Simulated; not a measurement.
Given this structure, coordinates from a relaxation with the program, DFT, RPBE, plane waves (420 eV) with PAW, scalar-relativistic; the starting structure was generated, so it need not be a known form of this composition, written in its standard cell:

```
Pd
1.0
     5.89986    0.00000    0.00000
     0.00000    5.89986    0.00000
     0.00000    0.00000    5.89986
Pd
8
Direct
  0.75000 0.75000 0.75000
  0.00000 0.50000 0.00000
  0.75000 0.25000 0.25000
  0.00000 0.00000 0.50000
  0.25000 0.75000 0.25000
  0.50000 0.50000 0.50000
  0.25000 0.25000 0.75000
  0.50000 0.00000 0.00000
```

Predict the [111] zone-axis pattern (80 kV, kinematic, B = 0.3 Å²).

Answer. The spots form a hexagonal net with both shortest vectors at d = 2.09 Å, 60.0° apart. They are -2 2 0 and -2 0 2. The pattern has symmetry 6mm. The lattice centring (F) removes all reflections that break h + k = 2n, h + l = 2n.

Strongest reflections with d > 0.80 Å, one of each family (|F|² from tabulated Gaussian fits of the electron scattering factors, times a small damping for the curvature of the Ewald sphere):

| hkl | d (Å) | I (strongest = 100) |
| --- | --- | --- |
| 2 0 -2 | 2.086 | 100 |
| 4 -2 -2 | 1.204 | 32 |
| 4 0 -4 | 1.043 | 21 |

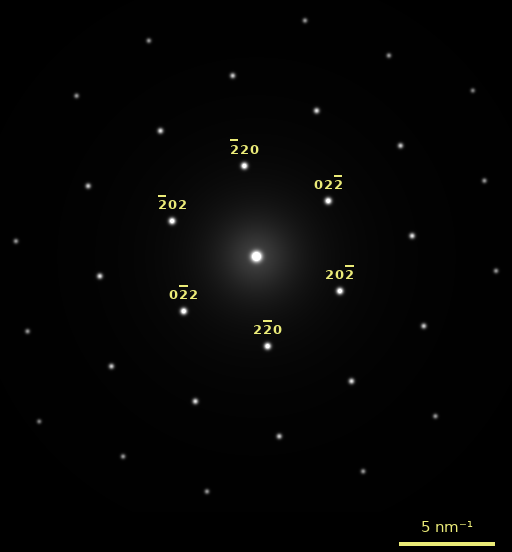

Calculated pattern, seen from the source side with [111] pointing towards the source.

Cost: the RPBE relaxation behind this (2 atoms in its input) took 8.6 s of wall time on 2 threads of Arm Neoverse V2. Launch command: `dft run input.yaml --threads 2 --pin off --max-ram 5120MiB --backend cpu --events-out ev --progress --plain --runs-dir out`. The host was shared with other jobs. The program was a development build.
